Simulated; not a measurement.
# GW calculation, with input and output: GaN

System: GaN (F-43m, 2 atoms in the cell).
Method: G0W0 on PBE, plane waves, PAW, no spin polarisation.

The structure was built on a prototype by a generator. The geometry comes from this level: r2SCAN. It belongs to a series of runs on one base structure; here: bands and screening cutoff.

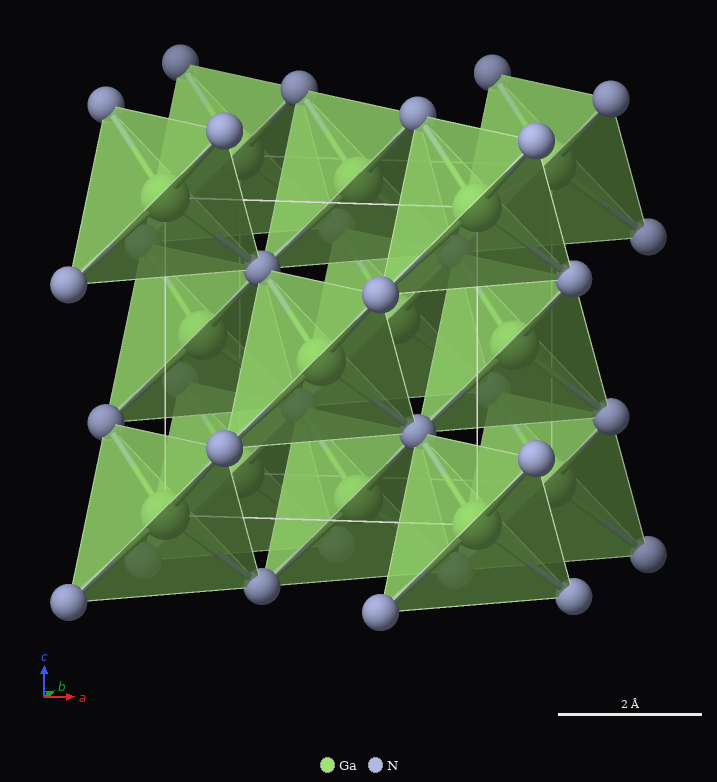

Figure 1. The structure as given in the input (polyhedral view of the cell 4 times as large as that of the calculation, set on its symmetry axes, seen slightly off an axis; polyhedra are completed across the faces of the cell).

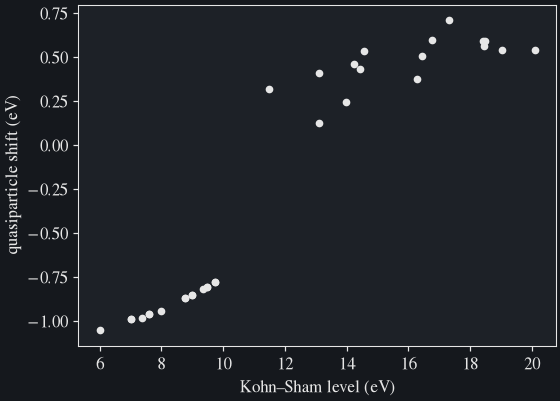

Figure 2. Quasiparticle corrections (linearised) against the Kohn–Sham levels, for the bands and k-points computed. On this mesh the gap goes from 1.75 to 2.84 eV.

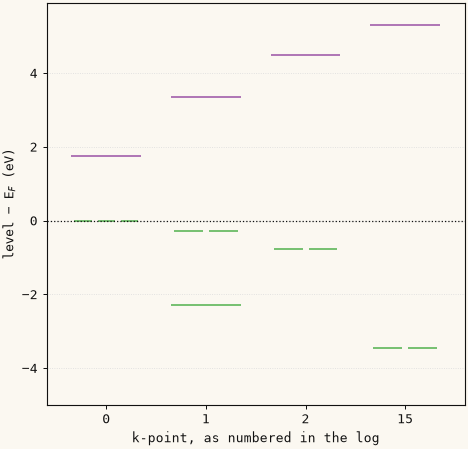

Figure 3. Kohn–Sham levels near the Fermi level (dotted) at the few k-points that the log prints; levels within 0.02 eV of each other stand side by side. Among these points the highest filled and lowest empty levels are 1.75 eV apart, which is the gap on the mesh.

These pictures come from the run below.

**Input file**
```yaml
crystal:
  lattice:
    - [0.0, 2.2489525451, 2.2489525451]
    - [2.2489525451, 0.0, 2.2489525451]
    - [2.2489525451, 2.2489525451, 0.0]
  atoms:
    - { symbol: Ga, position: [0.0, 0.0, 0.0] }
    - { symbol: "N", position: [0.25, 0.25, 0.25] }
kpoints:
  mp_grid: { grid: [6, 6, 6] }
hamiltonian:
  xc: pbe
scf:
  occupations: { method: fixed }
gw:
  n_empty_bands: 157
  ecut_chi: 210
  qp_bands: [v2, c2]
  qp_kpoints: band_edges
  screening: { model: contour_deformation }
```

Run as:
```bash
dft run input.yaml --threads 2 --pin off --max-ram 3686MiB --backend cpu --events-out ev --progress --plain --runs-dir out
```

**The program's output**
```
Engine: dft, x86_64-unknown-linux-gnu
Pseudopotentials: kind: paw
Pseudopotential: Ga, paw, valence charge 13, recommended cutoff 420 eV (normal), Ga.paw
Pseudopotential: N, paw, valence charge 5, recommended cutoff 420 eV (normal), N.paw
Functional definition: PBE
  parameter kappa = 0.804
  parameter beta = 0.06672455060314922
  exchange = pbe_x(kappa = kappa, mu = beta*pi^2/3)
  correlation = pbe_c(beta = beta)
Crystal: 2 atoms, lattice volume = 22.749 Å³
Basis set: ecut = 420 eV, 459 PW (Γ)
Bands: 13, of which v1, the nominal top of the filled ones, is band 9 counted from 1 (8 counted from 0)
Symmetry: 24 space group operations
Space group: F-43m (ITA 216), of the structure as read, at distance tolerance 2.8e-5 Å
k-points: 16 of 216 (time reversal used)
Non-local potential: Ga, projectors of the file, l = 0: 2, l = 1: 2, l = 2: 3, l = 3: 1
Non-local potential: N, projectors of the file, l = 0: 2, l = 1: 2, l = 2: 1
PAW form: soft (Blöchl's): semilocal exchange-correlation on the pseudo side does not see the compensation charge
PAW one-centre angular grid: Ga, 590 points (default); XC on 64 Gauss nodes
PAW one-centre angular grid: N, 110 points (default); XC on 64 Gauss nodes
Initial density: superposition of atomic densities (neutral atoms: chi_scale 0, normalization atom), corrected by the library's trained network
Initial wavefunctions: pseudopotential atomic-orbital guess
Functional: x = pbe(κ = 0.804, μ = 0.2195149727645171), c = pbe(β = 0.06672455060314922)
SCF iter   1: F=—  HF=-4167.888409 eV  |F-HF|=—  |Δ(HF+E_count)|=         —  Δρ=6.66e-4  dr2=3.50e-5  ethr=1.77e-3  ⟨swp⟩=4.3  Hψ=951  notcnv=0  defer=26
preconditioner: auto → none  [insulator: Δε(μ)=1.753 eV  Ē_g=18.801 eV  n_scr=8 (ndim 8)  ℏωp=33.0 eV  f_vac=0.001  ε∞_Penn≈4.1]
SCF iter   2: F=—  HF=-4167.888679 eV  |F-HF|=—  |Δ(HF+E_count)|=   2.70e-4  Δρ=3.65e-4  dr2=1.23e-5  ethr=1.95e-7  ⟨swp⟩=2.9  Hψ=524  notcnv=0  defer=30
SCF iter   3: F=—  HF=-4167.888714 eV  |F-HF|=—  |Δ(HF+E_count)|=   3.54e-5  Δρ=1.81e-4  dr2=2.74e-6  ethr=6.85e-8  ⟨swp⟩=2.2  Hψ=298  notcnv=0  defer=30
SCF iter   4: F=—  HF=-4167.888729 eV  |F-HF|=—  |Δ(HF+E_count)|=   1.44e-5  Δρ=6.85e-5  dr2=5.64e-7  ethr=1.52e-8  ⟨swp⟩=2.0  Hψ=348  notcnv=0  defer=30
iter 5 did not close the SCF: its close was put off for the readings that it lacked (scf_convergence_deferred on its scf_iter line)
SCF iter   5: F=-4167.888730 eV  HF=-4167.888730 eV  |F-HF|=3.84e-8  |Δ(HF+E_count)|=   9.85e-7  Δρ=1.72e-5  dr2=4.61e-8  ethr=3.13e-9  ⟨swp⟩=2.0  Hψ=352  notcnv=0  defer=32
SCF iter   6: F=-4167.888730 eV  HF=-4167.888730 eV  |F-HF|=7.72e-10  |Δ(HF+E_count)|=   3.13e-9  Δρ=6.90e-6  dr2=4.85e-9  ethr=2.56e-10  ⟨swp⟩=3.7  Hψ=900  notcnv=0
SCF 1 converged in 6 iterations: F = -4167.888730 eV  dr2 = 4.85e-9
  greatest PAW one-centre occupation: 0.995 electrons in one spin orbital (limit 2), on the Ga atom at site 0 (counted from 0), in its partial waves of l = 2
NSCF: frozen V_eff on 16 k-points
G₀W₀ screening: q 1/16
G₀W₀ screening: q 2/16 (q-point 6)
G₀W₀ screening: q 3/16 (q-point 7)
G₀W₀ screening: q 4/16 (q-point 8)
G₀W₀ screening: q 5/16 (q-point 11)
G₀W₀ screening: q 6/16 (q-point 14)
G₀W₀ screening: q 7/16 (q-point 15)
G₀W₀ screening: q 8/16 (q-point 9)
G₀W₀ screening: q 9/16 (q-point 12)
G₀W₀ screening: q 10/16 (q-point 16)
G₀W₀ screening: q 11/16 (q-point 2)
G₀W₀ screening: q 12/16 (q-point 3)
G₀W₀ screening: q 13/16 (q-point 5)
G₀W₀ screening: q 14/16 (q-point 10)
G₀W₀ screening: q 15/16 (q-point 4)
G₀W₀ screening: q 16/16 (q-point 13)
G₀W₀ self-energy: k 1/8
G₀W₀ self-energy: k 2/8
G₀W₀ self-energy: k 3/8
G₀W₀ self-energy: k 4/8
G₀W₀ self-energy: k 5/8
G₀W₀ self-energy: k 6/8
G₀W₀ self-energy: k 7/8
G₀W₀ self-energy: k 8/8
NSCF: frozen V_eff on 1 k-points
NSCF: frozen V_eff on 1 k-points
SCF converged after 6 iterations
Free energy (F): -4167.888730 eV
Harris-Foulkes:  -4167.888730 eV  (|F-HF|=7.72e-10)
Internal energy: -4167.888730 eV  (E = F + TS)
E sigma→0 (E₀):  -4167.888730 eV
Fermi energy:    9.747196 eV
--- Per-component energies (eV) ---
  E_band       = -4.134193
  E_kinetic    = 247.411817
  E_local      = -1945.228874  (includes V_loc(G=0)·N_el)
  E_nonlocal   = 474.327670
  E_hartree    = 895.408439
  E_xc         = -128.906487
  E_vxc        = -134.280005  (∫ρ·V_xc dr)
  E_paw        = -2120.256194  (= ΣΔE_a)
  E_vpaw       = -437.180800  (= ΣTr[D̂ρ^β])
  E_aug_tail   = 0.000127  (compensation charges beyond the density's cutoff)
  E_ewald      = -1590.645228
  E_smearing   = -0.000000  (= −TS)
  E_closure    = 0.000000  (closes the sum)
  Σ components = -4167.888730   (vs F -4167.888730, Δ=0.00e0)
--- Band table (eV; the first three rows and the last of 16) ---
  k-point 0: bands = ["-6.2370", "-3.7504", "-3.7504", "-3.7504", "-3.4275", "-3.4275", "9.7472", "9.7472", "9.7472", "11.5010", "20.0926", "20.0926", "20.0926"]
  k-point 1: bands = ["-5.9525", "-3.7161", "-3.7161", "-3.6215", "-3.4289", "-3.4289", "7.4600", "9.4742", "9.4742", "13.1088", "19.0464", "20.4493", "20.4493"]
  k-point 2: bands = ["-5.4821", "-3.6706", "-3.6706", "-3.4065", "-3.4065", "-2.9508", "4.3661", "8.9898", "8.9898", "14.2470", "18.4171", "20.4131", "20.4131"]
  k-point 15: bands = ["-5.1598", "-3.6195", "-3.5441", "-3.4355", "-3.3877", "-1.5164", "3.8923", "6.2889", "6.2937", "15.0528", "17.7054", "21.0827", "21.1489"]
--- G₀W₀: contour deformation, 7 samples at zero and on the imaginary axis and 3 off it, 216 q-points, 157 empty bands' worth ---
  eigenvalues of the whole cell's RPA ε∞ on this k-mesh (on a slab, of 1 + 4πα/V) = 6.5197, 6.5197, 6.5197; static W/v taken at q = 0 is 0.153381
  bands read: the sum over 166 bands ends inside a degenerate multiplet in 5 slots, whose members it reads at an even weight; the widest, k=0: bands 166 to 168 (counted from 1) at 1/3 each
  gw.qp_kpoints: band_edges: 8 of 16 stored k-points solved, in 1 pass; an edge of the gap read off the rows below is read off those points alone
    valence top: of the k-points left out ik 4 came nearest to being solved in a further pass, in band 8 (counted from 1, as in the quasiparticle table): it holds the edge there only if its correction is more favourable than any solved in that band by at least 0.796 eV; those differ by 0.249 eV
    conduction bottom: of the k-points left out ik 4 came nearest to being solved in a further pass, in band 10 (counted from 1, as in the quasiparticle table): it holds the edge there only if its correction is more favourable than any solved in that band by at least 1.929 eV; those differ by 0.407 eV
    ik  band        ε_KS         Σx   Σc(E_QP)       V_xc       Z   E_QP_lin       E_QP  E_QP is
     0     8      9.7472   -23.9573     2.8800   -20.3094  0.7633     8.9675     8.9794  root
     0     9      9.7472   -23.9573     2.8800   -20.3094  0.7633     8.9675     8.9794  root
     0    10     11.5010   -11.4620    -3.9413   -15.7187  0.7975    11.8177    11.8164  root
     0    11     20.0926    -7.8764    -5.5036   -13.9167  0.7929    20.6353    20.6293  root
     1     8      9.4742   -23.6560     2.9425   -19.9187  0.7627     8.6662     8.6793  root
     1     9      9.4742   -23.6560     2.9425   -19.9187  0.7627     8.6662     8.6793  root
     1    10     13.1088   -11.7513    -4.1231   -16.2795  0.7884    13.5165    13.5140  root
     1    11     19.0464    -8.2775    -5.4983   -14.3108  0.7873    19.5875    19.5814  root
     2     8      8.9898   -23.1542     3.0574   -19.2615  0.7610     8.1393     8.1546  root
     2     9      8.9898   -23.1542     3.0574   -19.2615  0.7610     8.1393     8.1546  root
     2    10     14.2470   -10.3411    -4.7172   -15.5141  0.7962    14.7063    14.7028  root
     2    11     18.4171    -8.9706    -5.7425   -15.2974  0.7598    19.0066    19.0014  root
     3     8      8.7724   -22.9203     3.1050   -18.9641  0.7601     7.9050     7.9212  root
     3     9      8.7724   -22.9203     3.1050   -18.9641  0.7601     7.9050     7.9212  root
     3    10     14.4243   -10.1005    -4.7523   -15.2854  0.8034    14.8600    14.8569  root
     3    11     18.4976    -8.9788    -5.9694   -15.5315  0.7409    19.0891    19.0810  root
     8     8      8.0009   -22.2014     3.1992   -18.0823  0.7582     7.0593     7.0810  root
     8     9      9.3400   -23.4876     2.9741   -19.7103  0.7621     8.5232     8.5368  root
     8    10     14.5611   -11.2356    -4.6983   -16.4644  0.7804    15.0969    15.0916  root
     8    11     18.4515    -9.2214    -5.4365   -15.2147  0.7834    19.0147    19.0084  root
     9     8      7.6126   -21.8705     3.3489   -17.5846  0.7543     6.6527     6.6756  root
     9     9      7.6126   -21.8705     3.3489   -17.5846  0.7543     6.6527     6.6756  root
     9    10     13.9965    -8.6850    -4.3267   -13.2576  0.8049    14.2433    14.2424  root
     9    11     16.7622   -10.1522    -5.2021   -15.9466  0.7955    17.3614    17.3544  root
    12     8      7.0238   -21.2506     3.4638   -16.8262  0.7504     6.0376     6.0632  root
    12     9      7.0238   -21.2506     3.4638   -16.8262  0.7504     6.0376     6.0632  root
    12    10     13.0999    -8.7126    -4.0247   -12.8605  0.8153    13.2233    13.2230  root
    12    11     16.4474    -9.8665    -4.9810   -15.3521  0.8040    16.9569    16.9521  root
    14     8      6.0092   -21.2717     3.7219   -16.5328  0.7405     4.9556     4.9923  root
    14     9      7.3581   -21.4944     3.3415   -17.1972  0.7544     6.3774     6.4023  root
    14    10     16.2822    -9.3657    -4.7027   -14.4434  0.7871    16.6599    16.6572  root
    14    11     17.3117   -10.6387    -5.6088   -16.9466  0.7705    18.0227    18.0107  root
```

**Results in brief**

| quantity | value |
| --- | --- |
| outcome | converged |
| space group (tolerance 0.01 Å) | F-43m (216) |
| electrons treated | 18 |
| free energy | −4167.8887 eV |
| Fermi energy | 9.747 eV |
| gap on the k-point mesh | 1.75 eV |
| quasiparticle gap on the mesh | 2.84 eV |
| hardware | 2 threads of an x86-64 CPU, shared host |
| wall time | 32 s (CPU time 61 s) |
| peak memory | 0.45 GiB |

**Notes**

The GW levels are not extrapolated in basis or mesh.
